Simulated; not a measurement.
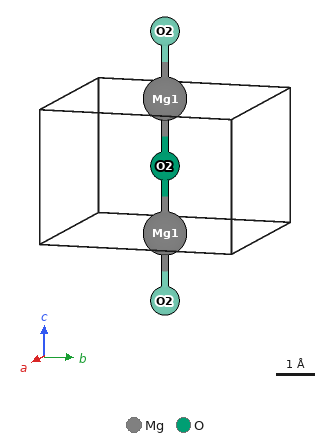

Fig. 1: The input geometry (ball-and-stick view of the cell of the calculation, seen slightly off an axis; neighbours outside the cell are drawn fainter; atoms are numbered from 1 in the order of the input). Near neighbours in the crystal (not all of them lie inside the picture): Mg has 2 O at 1.80 Å; O has 2 Mg at 1.80 Å.

**MgO: geometry relaxation**

- system: MgO (2 atoms in the cell)
- method: DFT PBE, scalar-relativistic, plane waves, PAW, no spin polarisation

The structure was made by a generator, so it may or may not be a known phase. Figures and captions count atoms from 1; the log counts them from 0 in places.

The program's output:
```
Engine: dft, aarch64-unknown-linux-gnu
Pseudopotentials: kind: paw
Pseudopotential: Mg, paw, valence charge 10, recommended cutoff 420 eV (normal), Mg.paw
Pseudopotential: O, paw, valence charge 6, recommended cutoff 420 eV (normal), O.paw
Functional definition: PBE
  parameter kappa = 0.804
  parameter beta = 0.06672455060314922
  exchange = pbe_x(kappa = kappa, mu = beta*pi^2/3)
  correlation = pbe_c(beta = beta)
Crystal: 2 atoms, lattice volume = 101.269 Å³
Basis set: ecut = 420 eV, 1949 PW (Γ), exchange–correlation on 72×72×50 points (8 copies of the dense FFT grid, shifted against one another)
Bands: 12, of which v1, the nominal top of the filled ones, is band 8 counted from 1 (7 counted from 0)
Symmetry: 16 space group operations
Space group: P4/mmm (ITA 123), of the structure as read, at distance tolerance 4.7e-5 Å
k-points: 50 of 288
Non-local potential: Mg, projectors of the file, l = 0: 3, l = 1: 2, l = 2: 1
Non-local potential: O, projectors of the file, l = 0: 2, l = 1: 2, l = 2: 1
PAW form: soft (Blöchl's): semilocal exchange-correlation on the pseudo side does not see the compensation charge
PAW one-centre angular grid: Mg, 110 points (default); XC on 64 Gauss nodes
PAW one-centre angular grid: O, 110 points (default); XC on 64 Gauss nodes
Initial density: superposition of atomic densities (neutral atoms: chi_scale 0, normalization atom), corrected by the library's trained network
Initial wavefunctions: pseudopotential atomic-orbital guess
Functional: x = pbe(κ = 0.804, μ = 0.2195149727645171), c = pbe(β = 0.06672455060314922)
SCF iter   1: F=—  HF=-2491.546890 eV  |F-HF|=—  |Δ(HF+E_count)|=         —  Δρ=7.11e-3  dr2=6.74e-2  ethr=1.77e-3  ⟨swp⟩=6.1  Hψ=3983  notcnv=0
preconditioner: auto → none  [insulator: Δε(μ)=2.591 eV  Ē_g=10.803 eV  σ=0.020 eV  W_gap=1.00  n_scr=10 (ndim 8)  ℏωp=10.4 eV  f_vac=0.583  D(μ)=0.00/eV (n_scr^D=0)  ε∞_Penn≈1.9]
SCF iter   2: F=—  HF=-2491.551470 eV  |F-HF|=—  |Δ(HF+E_count)|=   4.58e-3  Δρ=8.62e-3  dr2=6.43e-2  ethr=4.21e-4  ⟨swp⟩=2.3  Hψ=1419  notcnv=0
SCF iter   3: F=—  HF=-2491.538913 eV  |F-HF|=—  |Δ(HF+E_count)|=   1.26e-2  Δρ=1.33e-3  dr2=2.74e-3  ethr=4.02e-4  ⟨swp⟩=2.0  Hψ=941  notcnv=0
SCF iter   4: F=—  HF=-2491.540047 eV  |F-HF|=—  |Δ(HF+E_count)|=   1.13e-3  Δρ=1.61e-4  dr2=2.43e-5  ethr=1.71e-5  ⟨swp⟩=3.0  Hψ=1067  notcnv=0
SCF iter   5: F=—  HF=-2491.540085 eV  |F-HF|=—  |Δ(HF+E_count)|=   3.78e-5  Δρ=3.88e-5  dr2=9.37e-7  ethr=1.52e-7  ⟨swp⟩=2.0  Hψ=1107  notcnv=0
iter 6 did not close the SCF: its close was put off until two iterations running show no level that it waits for move by more than its bar (scf_convergence_deferred on its scf_iter line)
SCF iter   6: F=-2491.540087 eV  HF=-2491.540087 eV  |F-HF|=2.07e-8  |Δ(HF+E_count)|=   1.61e-6  Δρ=1.05e-5  dr2=4.98e-8  ethr=6.25e-10  ⟨swp⟩=10.6  Hψ=4370  notcnv=0
iter 7 did not close the SCF: its close was put off until two iterations running show no level that it waits for move by more than its bar (scf_convergence_deferred on its scf_iter line)
SCF iter   7: F=-2491.540087 eV  HF=-2491.540087 eV  |F-HF|=5.96e-11  |Δ(HF+E_count)|=   4.33e-8  Δρ=9.60e-7  dr2=2.90e-10  ethr=3.11e-10  ⟨swp⟩=5.3  Hψ=3203  notcnv=0
SCF iter   8: F=-2491.540087 eV  HF=-2491.540087 eV  |F-HF|=9.09e-13  |Δ(HF+E_count)|=  8.64e-11  Δρ=6.34e-8  dr2=9.52e-13  ethr=1.81e-12  ⟨swp⟩=4.0  Hψ=2776  notcnv=0
SCF 1 converged in 8 iterations: F = -2491.540087 eV  dr2 = 9.52e-13
  greatest PAW one-centre occupation: 1.000 electrons in one spin orbital (limit 2), on the Mg atom at site 0 (counted from 0), in its partial waves of l = 1
relax step   1: F+E_penalty+E_count = -2491.54008657 eV  Δ(F+E_penalty+E_count) = +0.000e0 eV  max|allowed force component| = 1.373e-28 eV/Å  Δτ_max = 0.0000 Å  P = +0.023 GPa  Ω = 101.269 Å³  (8 SCF iters, accepted)
Initial density: handed on by an earlier stage of this run
Initial wavefunctions: pseudopotential atomic-orbital guess (no wavefunctions were taken with the density)
iter 1 solved again at ethr=1.03e-7 eV; its pass at ethr=3.10e-3 eV (dr2=1.65e-5 eV) is discarded
SCF iter   1: F=—  HF=-2491.540076 eV  |F-HF|=—  |Δ(HF+E_count)|=         —  Δρ=6.79e-6  dr2=1.06e-8  ethr=1.03e-7  ⟨swp⟩=3.0  Hψ=5652  notcnv=0
preconditioner: auto → none  [insulator: Δε(μ)=2.371 eV  Ē_g=10.618 eV  σ=0.020 eV  W_gap=1.00  n_scr=10 (ndim 8)  ℏωp=10.4 eV  f_vac=0.599  D(μ)=0.00/eV (n_scr^D=0)  ε∞_Penn≈2.0]
SCF iter   2: F=—  HF=-2491.540087 eV  |F-HF|=—  |Δ(HF+E_count)|=   1.06e-5  Δρ=3.56e-6  dr2=4.19e-9  ethr=6.64e-11  ⟨swp⟩=3.1  Hψ=1316  notcnv=0
SCF iter   3: F=—  HF=-2491.540087 eV  |F-HF|=—  |Δ(HF+E_count)|=  8.93e-10  Δρ=2.37e-6  dr2=1.31e-9  ethr=2.62e-11  ⟨swp⟩=2.0  Hψ=1000  notcnv=0
SCF iter   4: F=—  HF=-2491.540087 eV  |F-HF|=—  |Δ(HF+E_count)|=  4.93e-10  Δρ=1.86e-6  dr2=8.43e-10  ethr=8.16e-12  ⟨swp⟩=1.0  Hψ=600  notcnv=0
SCF iter   5: F=—  HF=-2491.540087 eV  |F-HF|=—  |Δ(HF+E_count)|=  4.87e-10  Δρ=1.28e-6  dr2=3.79e-10  ethr=5.27e-12  ⟨swp⟩=1.0  Hψ=600  notcnv=0
SCF iter   6: F=—  HF=-2491.540087 eV  |F-HF|=—  |Δ(HF+E_count)|=  1.65e-10  Δρ=1.06e-6  dr2=2.56e-10  ethr=2.37e-12  ⟨swp⟩=1.0  Hψ=600  notcnv=0
SCF iter   7: F=—  HF=-2491.540087 eV  |F-HF|=—  |Δ(HF+E_count)|=  2.16e-10  Δρ=6.66e-7  dr2=1.02e-10  ethr=1.60e-12  ⟨swp⟩=1.0  Hψ=600  notcnv=0
SCF iter   8: F=—  HF=-2491.540087 eV  |F-HF|=—  |Δ(HF+E_count)|=  1.10e-10  Δρ=3.40e-7  dr2=2.65e-11  ethr=1.00e-12  ⟨swp⟩=1.0  Hψ=600  notcnv=0
SCF iter   9: F=-2491.540087 eV  HF=-2491.540087 eV  |F-HF|=4.09e-12  |Δ(HF+E_count)|=  3.27e-11  Δρ=1.22e-7  dr2=3.37e-12  ethr=1.00e-12  ⟨swp⟩=5.0  Hψ=2190  notcnv=0
SCF 2 converged in 9 iterations: F = -2491.540087 eV  dr2 = 3.37e-12
relax step   2: F+E_penalty+E_count = -2491.54008657 eV  Δ(F+E_penalty+E_count) = +1.819e-12 eV  max|allowed force component| = 1.262e-28 eV/Å  Δτ_max = 0.0000 Å  P = +0.023 GPa  Ω = 101.269 Å³  stress off target by 4.51e-2 GPa  SCF on the basis re-selected at this cell (its energy is not comparable with the rows above)  (9 SCF iters)
```

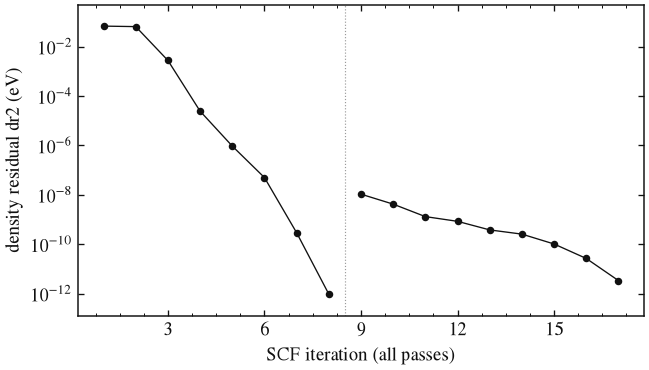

Fig. 2: Convergence of the self-consistent field: density residual dr2 against the SCF iteration. The dotted lines part the SCF passes of the relaxation: geometry steps, rejected trials and re-solves on a re-selected basis. The passes take 8 and 9 iterations.

```
basis re-selected at this cell: Δ(F+E_penalty+E_count) = +1.819e-12 eV, ΔP = +0.000 GPa vs the last step (what re-selecting the basis moved, of the pressure what is left beyond the Pulay correction that the steps carried, after the strain that the cell walked since its last selection, with what the two solves' SCF thresholds leave and, on support functions, any second-order correction that the steps lacked; it is no measure of the basis error at this ecutwfc). This SCF's stress stands 4.51e-2 GPa from its target on what of the cell is left free (relax.cell.stress_tol is 5.00e-2 GPa) and its largest allowed force component is 1.26e-28 eV/Å (relax.f_tol is 1.00e-2 eV/Å): within both
WARN: The input density's exchange-correlation potential varies sharply where the density is thin. Do not read a vacuum level from v_tot or v_xc, or from such a field of the output density. On a cell that repeats whose density bears no net charge and no dipole along the vacuum's axis use v_es (v_loc + v_h of the components); under efield.dipole_correction with no amplitude use v_es + v_field, which holds any external_charges[].barrier, or the levels of the report's work_function block, which leave it out; under a non-zero efield.amplitude the vacuum is tilted and has no level; on a cell that repeats and bears such a dipole with no correction it is tilted too, and efield.dipole_correction with no amplitude gives each side of its ramp a level where efield: is served; in a cell that repeats whose density bears a net charge (total_charge, or a fill off its count) it is curved and has none; of a slab under crystal.periodic whose density bears no net charge use v_es, which has a level on each side, short of where the two are joined; of another it falls or rises all the way out and has none; of a slab beside external_charges read slab_vacuum_level instead, which it has where they leave it neutral. The grid or the basis barely resolves most such structure, and the values can differ between equally converged runs; as a rule a tighter scf.convergence.dr2_threshold does not remove it. Where the density itself ripples (under the LDA too) a higher basis.ecutwfc lessens it. The files hold the spikes' plane waves up to the density's cutoff. Files: v_tot and the like, and their columns of v_z.tsv (output.write_potential); v_xc and the like, and their columns of v_comp_z.tsv (output.write_potential_components); where files of the output density stand in their place, no point of their own thin density is over the threshold below, and this is of outcome.potential() and, of a run that writes arrays (npy), the arrays of these names. Measured: with its Gaussian average of σ = 0.25 Å subtracted twice, the exchange-correlation potential is over 0.1 eV at 2385 of the grid points where the equally averaged density (valence and model cores) is under 1e-3 e/Å³, and 2.66 eV at the most among them, at an averaged density of 2.2e-4 e/Å³. See output.write_potential in the manual, Limitations
SCF converged after 9 iterations
Free energy (F): -2491.540087 eV
Harris-Foulkes:  -2491.540087 eV  (|F-HF|=4.09e-12)
Internal energy: -2491.540087 eV  (E = F + TS)
E sigma→0 (E₀):  -2491.540087 eV
Fermi energy:    -1.577474 eV
--- Per-component energies (eV) ---
  E_band       = -464.364001
  E_kinetic    = 250.261803
  E_local      = -3199.729539  (includes V_loc(G=0)·N_el)
  E_nonlocal   = 143.381719
  E_hartree    = 1267.394321
  E_xc         = -102.566586
  E_vxc        = -131.096401  (∫ρ·V_xc dr)
  E_paw        = -449.650761  (= ΣΔE_a)
  E_vpaw       = -61.972753  (= ΣTr[D̂ρ^β])
  E_aug_tail   = 0.002467  (compensation charges beyond the density's cutoff)
  E_ewald      = -400.633511
  E_smearing   = -0.000000  (= −TS)
  E_closure    = 0.000000  (closes the sum)
  Σ components = -2491.540087   (vs F -2491.540087, Δ=0.00e0)
--- Forces (eV/Å), atoms counted from 1 ---
  atom   1  Mg     0.00000000    -0.00000000    -0.00000000
  atom   2  O     -0.00000000    -0.00000000     0.00000000
  max |Σ_I F_I| component: 7.89e-29 eV/Å
--- Stress (GPa, compression-positive) ---
        0.045137       0.000000       0.000000
        0.000000       0.045137       0.000000
        0.000000       0.000000      -0.021341
  P = ⅓ Tr σ = 0.0230 GPa (0.230 kbar)
--- Band table (eV; the first three rows and the last of 50) ---
  k-point 0: bands = ["-76.0000", "-42.8601", "-42.8601", "-42.5651", "-17.7073", "-3.7513", "-3.0068", "-3.0068", "-0.3921", "4.4858", "5.1225", "5.1225"]
  k-point 1: bands = ["-76.0000", "-42.8599", "-42.8599", "-42.5669", "-17.6655", "-3.9808", "-2.9741", "-2.9741", "-0.1273", "4.6640", "5.1094", "5.1094"]
  k-point 2: bands = ["-75.9999", "-42.8597", "-42.8597", "-42.5712", "-17.5624", "-4.4686", "-2.8926", "-2.8926", "0.5510", "5.0528", "5.0528", "5.1965"]
  k-point 49: bands = ["-75.9999", "-42.8593", "-42.8593", "-42.5774", "-17.4089", "-5.0158", "-2.8433", "-2.8433", "3.3518", "3.3518", "4.2110", "5.5982"]
--- Relaxed structure (1 steps of the walk, 1 accepted, 1 SCFs on fresh bases) ---
  F+E_penalty+E_count = -2491.54008657 eV   max|allowed force component| = 1.262e-28 eV/Å   (the final SCF, on the basis selected at the relaxed cell)
  cell:  # Å, volume = 101.2689 Å³
    - [5.2987178919, 0.0, 0.0]
    - [0.0, 5.2987178919, 0.0]
    - [0.0, 0.0, 3.6069047225]
  atoms:
    - { symbol: Mg, position: [0.5, 0.5, 0.0] }
    - { symbol: O, position: [0.5, 0.5, 0.5000000000000001] }
```

Trajectory as extended XYZ (Å, eV, eV/Å), 2 frames, from step=1 to step=2:
```
2
Lattice="5.2987 0.0000 0.0000 0.0000 5.2987 0.0000 0.0000 0.0000 3.6069" Properties=species:S:1:pos:R:3:forces:R:3 step=1 energy=-2491.54009 pressure_GPa=0.02
Mg    2.6494    2.6494    0.0000    0.0000   0.0000   0.0000
O     2.6494    2.6494    1.8035    0.0000   0.0000   0.0000
2
Lattice="5.2987 0.0000 0.0000 0.0000 5.2987 0.0000 0.0000 0.0000 3.6069" Properties=species:S:1:pos:R:3:forces:R:3 step=2 energy=-2491.54009 pressure_GPa=0.02
Mg    2.6494    2.6494    0.0000    0.0000   0.0000   0.0000
O     2.6494    2.6494    1.8035    0.0000   0.0000   0.0000
```

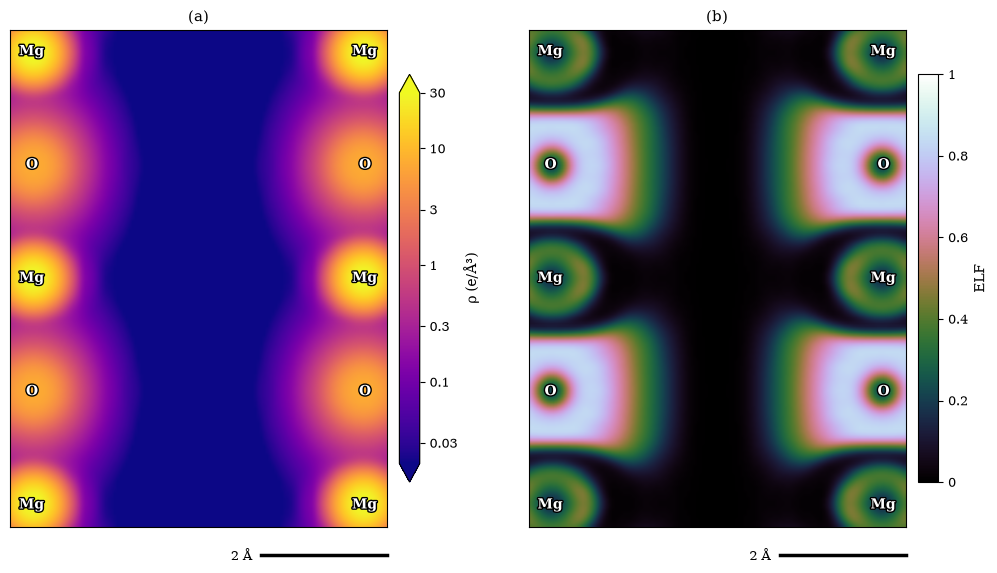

Fig. 3: (a) valence charge density (pseudo); (b) electron localisation function on the (100) plane of the conventional cell. The plane passes through Mg and O nuclei. Mg–O (1.80 Å): ρ at the midpoint is about 0.65 e/Å³; the ELF is about 0.35 at the midpoint. The density dies away to nearly zero in the voids. Core electrons are frozen (PAW), so the fields are smoothed inside the atomic spheres.

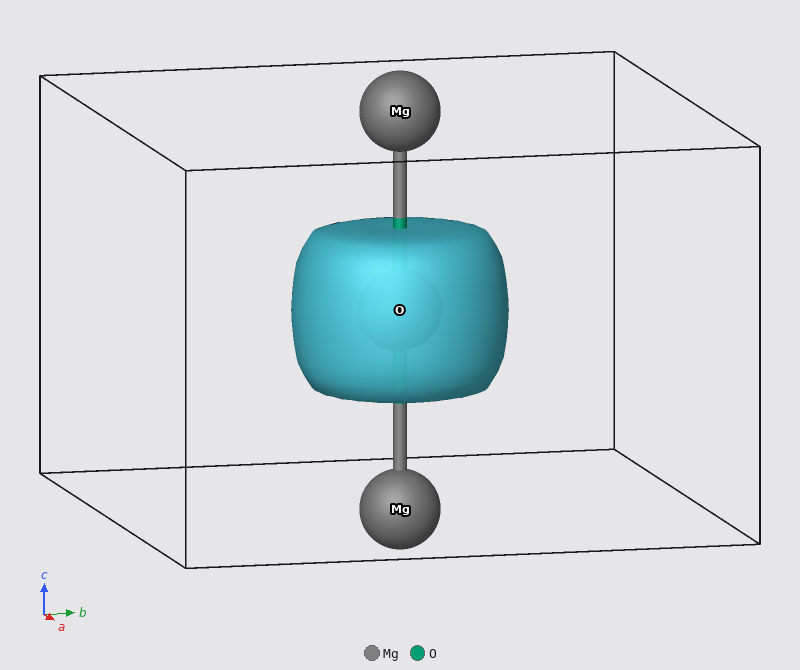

Fig. 4: Isosurface of the electron localisation function at 0.7 (cyan), seen slightly off an axis. Only the valence region is drawn (cores and ρ < 0.01 e/Å³ removed). Sticks mark near contacts. The outline is the cell set on symmetry axes. Along the contacts the grid gives the following. Mg–O (1.80 Å): the ELF is about 0.35 at the midpoint.

The run was set up as follows.

Input:
```yaml
crystal:
  lattice:
    - [5.2987178919, 0.0, 0.0]
    - [0.0, 5.2987178919, 0.0]
    - [0.0, 0.0, 3.6069047225]
  atoms:
    - { symbol: Mg, position: [0.5, 0.5, 0.0] }
    - { symbol: O, position: [0.5, 0.5, 0.5] }
basis:
  ecutwfc: 420
kpoints:
  mp_grid: { grid: [6, 6, 8] }
hamiltonian:
  xc: pbe
scf:
  occupations: { method: gaussian, width: 0.02 }
output:
  forces: true
  stress: true
  eigenvalues: true
  write_density: true
  write_potential: true
  elf: true
  volumetric_format: npy
relax:
  adjacent_minimum: "off"
  f_tol: 0.01
  max_steps: 80
  cell: { stress_tol: 0.05 }
```

Run as:
```bash
dft run input.yaml --threads 1 --pin off --max-ram 2048MiB --backend cpu --events-out ev --progress --plain --runs-dir out
```

Key numbers:

```tsv
quantity	value
outcome	converged
space group (tolerance 0.01 Å)	P4/mmm (123)
electrons treated	16
free energy	−2491.5401 eV
Fermi energy	−1.577 eV
gap on the k-point mesh	2.37 eV
pressure	0.02 GPa
final volume	101.27 Å³
largest force (length of the vector) at the end	under 0.001 eV/Å
final cell	a = 5.299 Å, b = 5.299 Å, c = 3.607 Å, α = 90.00°, β = 90.00°, γ = 90.00°
hardware	1 thread of Arm Neoverse V2, 24 GiB of memory available, shared host
wall time	8.5 s
peak memory	0.36 GiB
```

The program warns: the exchange-correlation potential is rough where the density is thin.
